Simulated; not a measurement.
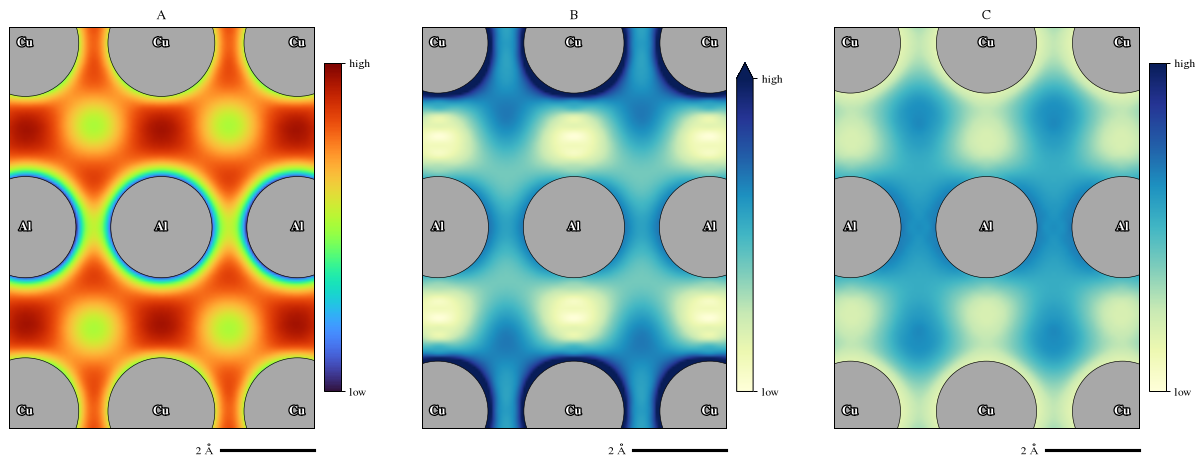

Al3Cu: 3 fields on the (100) plane of the conventional cell, with unlabelled colour scales. Grey discs cover the atomic cores.

Space group Pmmm; a generated structure, not necessarily the stable one; changed on purpose from its base cell (volume × 1.10, shape and atoms relaxed); computed pressure about −7 GPa in this cell; computed without spin polarisation.

All numbers below come from DFT PBE, scalar-relativistic, plane waves, PAW.

Match the panels to the quantities (electron localisation function, electrostatic potential energy of an electron and valence pseudo-density).

Panel A: electrostatic potential energy of an electron (low next to the atoms, rising into the space between them). Panel B: valence pseudo-density. Panel C: electron localisation function. From the grid: Al–Al (2.92 Å): the density is about 0.18 e/Å³ at the midpoint; the ELF peaks at about 0.70 between the atoms.

Run time: the PBE fixed-volume relaxation behind this (4 atoms in its input) took 27 s of wall time on one thread of Intel Xeon 6975P-C (Granite Rapids), with a peak memory of 0.58 GiB. The host was shared, and the program was a development build.
